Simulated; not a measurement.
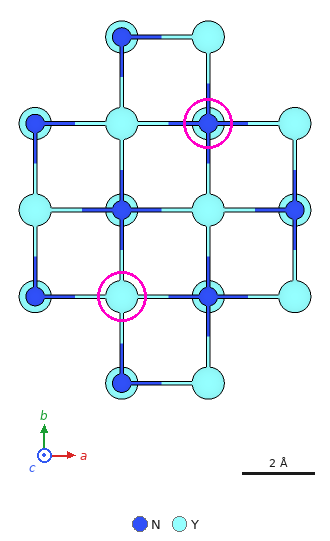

Perfect YN. A ball-and-stick model of the atoms within 5.8 Å of one point, in a slice 5.0 Å thick across the line of sight, seen along the c axis.

These are results of DFT, PBEsol, PAW, plane waves, not measurements. (plane-wave cutoff 420 eV; k-point mesh 1 × 1 × 1; mesh shifted by (0.25, 0.25, 0.25); collinear spin) Fermi-Dirac smearing of 0.01 eV. The axes drawn are those of the host's conventional cell.

A yttrium atom is taken out (a vacancy) and a nitrogen atom is taken out (a vacancy), the two sites 5.4 Å apart at the ringed places, in charge state 0. The supercell has 64 sites, and the atoms are relaxed at the host's cell.

Predict the relaxed surroundings of the defect.

Around the empty Y site the host had 6 N at 2.43 Å; after relaxation the nearest atoms are 6 N at 2.58 to 2.63 Å. Around the empty N site the host had 6 Y at 2.43 Å; after relaxation the nearest atoms are 6 Y at 2.58 to 2.67 Å. Of the host's atoms, a yttrium atom moves furthest from its site, by 0.26 Å. The cell ends without a net magnetic moment.

The relaxed defect, seen from the same direction:

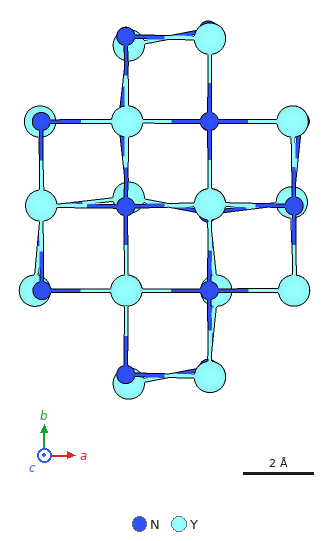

The PBEsol relaxation behind this (62 atoms in its input) needed 18 s of wall time on one NVIDIA GB200 GPU, with 8 threads of Arm Neoverse V2. Launch command: `dft run in.yaml --threads 8 --pin off --max-ram 118750MiB --runs-dir r --events-out ev --progress --plain --backend cuda --devices 0, --max-vram 170GiB`. The machine was shared with other jobs. The program was a development build.
